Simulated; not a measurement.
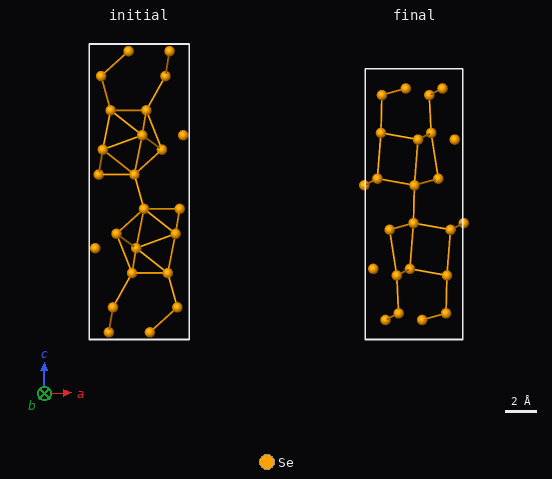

The structure of solid Se (built on the alpha-boron_166 type) (coarse preliminary run) before (left) and after (right) a relaxation, at one scale.

The picture is a ball-and-stick view of the conventional cell (3 times the calculation's cell), seen along the b axis. Lengths and directions refer to the drawn axes.

Case: alpha-boron type (R-3m, No. 166).

Theory: DFT PBEsol, scalar-relativistic, plane waves, PAW.

The input:
```yaml
crystal:
  lattice:
    - [3.8490754953, 2.2222647734, 6.5642216712]
    - [-3.8490754953, 2.2222647734, 6.5642216712]
    - [0.0, -4.4445295466, 6.5642216712]
  atoms:
    - { symbol: Se, position: [0.01019, 0.65361, 0.01019] }
    - { symbol: Se, position: [0.01019, 0.01019, 0.65361] }
    - { symbol: Se, position: [0.65361, 0.01019, 0.01019] }
    - { symbol: Se, position: [0.98981, 0.34639, 0.98981] }
    - { symbol: Se, position: [0.34639, 0.98981, 0.98981] }
    - { symbol: Se, position: [0.98981, 0.98981, 0.34639] }
    - { symbol: Se, position: [0.22118, 0.6306, 0.22118] }
    - { symbol: Se, position: [0.22118, 0.22118, 0.6306] }
    - { symbol: Se, position: [0.6306, 0.22118, 0.22118] }
    - { symbol: Se, position: [0.77882, 0.3694, 0.77882] }
    - { symbol: Se, position: [0.3694, 0.77882, 0.77882] }
    - { symbol: Se, position: [0.77882, 0.77882, 0.3694] }
basis:
  ecutwfc: 420
kpoints:
  mp_grid: { grid: [3, 3, 3] }
hamiltonian:
  xc: pbesol
scf:
  occupations: { method: gaussian, width: 0.1 }
  lower_state_search: "off"
output:
  forces: true
  stress: true
  eigenvalues: true
relax:
  adjacent_minimum: "off"
  f_tol: 0.04
  max_steps: 70
  cell: { stress_tol: 0.4 }
```

Q: What changed between the two?

A: After 16 accepted moves (19 points after the start) the energy has fallen by 6.008 eV per cell of the calculation. The largest force component goes from 1.5 to 0.034 eV/Å. The pressure goes from 0.70 to 0.26 GPa. The line search rejected the trial steps at points 10, 12 of the run, counted from 0. The SCF was repeated once at an unchanged geometry on a basis and grid sized afresh for the cell, which shifted the energy by 3.7 meV per cell of the calculation at most. The largest moves relative to the cell, 0.88 Å, are those of Se7, Se8, Se9, Se10, Se11 and Se12. Se8 goes along [0 1 3]. Cell: a = b 7.698 → 7.509 Å (−2.5 %), c 19.693 → 18.029 Å (−8.4 %). Volume −12.9 %. Near-neighbour distances that change, for instance: Se1–Se2 2.745 → 3.860 Å, Se7–Se11 2.794 → 3.757 Å, Se10–Se11 3.152 → 2.821 Å, Se1–Se11 2.829 → 2.541 Å. Among the angles between lasting bonds that change: Se4–Se9–Se6 58.1° → 98.9°, Se7–Se6–Se9 107.0° → 134.6°, Se2–Se6–Se7 124.0° → 99.0°. The space group stays R-3m (No. 166).

Run time: the PBEsol cell relaxation behind this (12 atoms in its input) needed 5.9 min of wall time on one thread (processor not recorded). The program was a development build.
